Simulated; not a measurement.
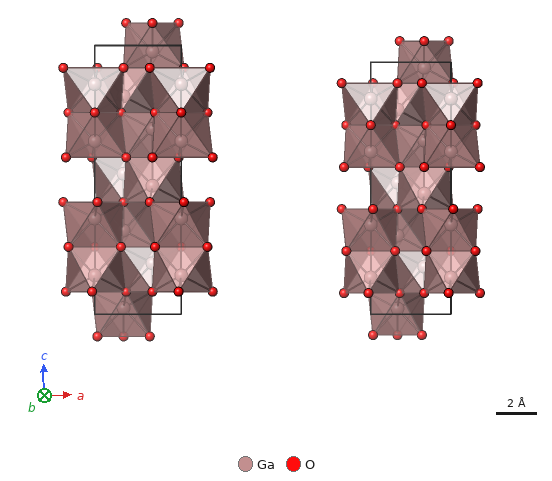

Two geometries of crystalline Ga2O3 (built on the corundum type), drawn at one scale. One is the start of a relaxation, the other its converged end. The picture is a polyhedral view of the conventional cell (3 times the calculation's cell), seen along the b axis. Lengths and directions refer to the drawn axes.

All numbers below come from DFT, PBEsol, plane waves, PAW. (plane-wave cutoff 420 eV; k-point mesh 6 × 6 × 6; occupations fermi dirac; smearing width 0.03 eV; no spin polarisation; cell and atoms relaxed; force threshold 0.01 eV/Å; at most 120 steps)

### Which geometry has the lower energy?

The left one is the relaxed one. The energy falls by 3.762 eV per cell of the calculation in 8 accepted moves (10 points after the start). Largest force component: 0.21 eV/Å at the start, 0.0012 eV/Å at the end. The pressure goes from 77.35 to 0.04 GPa. At 2 points the geometry stayed and the basis and grid were re-selected for the new cell (energy shift of 0.287 eV per cell of the calculation at most each time). The largest moves relative to the cell, 0.011 Å, are those of O atoms. Largest moves by element: O 0.011 Å, Ga 0.009 Å. Cell: a = b 4.637 → 5.000 Å (+7.8 %), c 12.611 → 13.447 Å (+6.6 %). Volume +24.0 %. Among the contacts that change: Ga–O 1.937 → 2.077 Å, Ga–O 1.793 → 1.931 Å. The space group stays R-3c (No. 167).

Run time: the PBEsol relaxation behind this (10 atoms in its input) took 39 s of wall time on 2 threads of AMD EPYC 7R13 (Zen 3), with a peak memory of 0.5 GiB. Launch command: `dft run input.yaml --threads 2 --pin off --max-ram 29491MiB --backend cpu --events-out ev --progress --plain --runs-dir out`. The host was shared, and the program was a development build.
